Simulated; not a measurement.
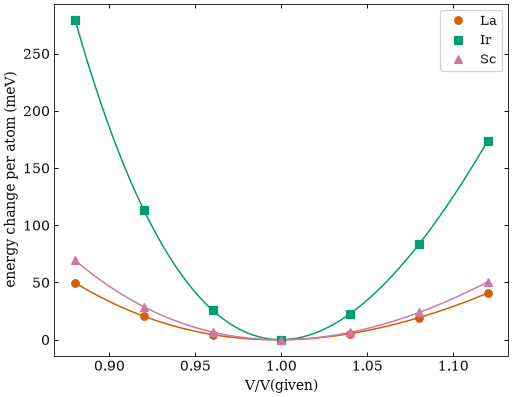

Plotted: energy change per atom against V/V(given), with one curve for each element, for Ir, La and Sc (all in space group P6/mmm (No. 191)).

How it was computed, with an electronic-structure code: plane-wave DFT, scalar-relativistic PAW made under PBE with cores redone for the functional, no dispersion; the given relaxed cell is scaled uniformly, energy at zero smearing counts from the unscaled cell, pressure at the given Fermi-Dirac smearing is positive in compression. Level: PBE, spin-polarised.

- wave cutoff: 420 eV
- smearing width: 0.05 eV

Settings that differ: La: k mesh 8×8×12; Ir: k mesh 11×11×15; Sc: k mesh 10×10×13; V(given) differs: La 37.07 Å³/atom, Ir 14.96 Å³/atom, Sc 24.49 Å³/atom.

**Order the curves by fitted bulk modulus, smallest first.**

La 27, Sc 53, Ir 323 GPa.

The computed values:

La:
```
V/V(given)  energy change per atom (meV)
      0.88                         49.73
      0.92                         20.44
      0.96                          4.54
      1.00                          0.00
      1.04                          5.28
      1.08                         19.24
      1.12                         40.77
```

Ir:
```
V/V(given)  energy change per atom (meV)
      0.88                           280
      0.92                           113
      0.96                            26
      1.00                             0
      1.04                            23
      1.08                            83
      1.12                           174
```

Sc:
```
V/V(given)  energy change per atom (meV)
      0.88                         69.43
      0.92                         28.85
      0.96                          6.66
      1.00                          0.00
      1.04                          6.42
      1.08                         23.83
      1.12                         50.50
```

Time and hardware: 21 timed runs behind this (PBE equation of state; inputs of 3 atoms) took 9.7 to 26 s of wall time each (median 16 s), on 2 threads of Arm Neoverse V1 or Arm Neoverse V2. Launch command: `dft run input.yaml --threads 2 --pin off --max-ram 6144MiB --backend cpu --events-out ev --progress --plain --runs-dir out`. The hosts were shared with other jobs. The program was a development build.
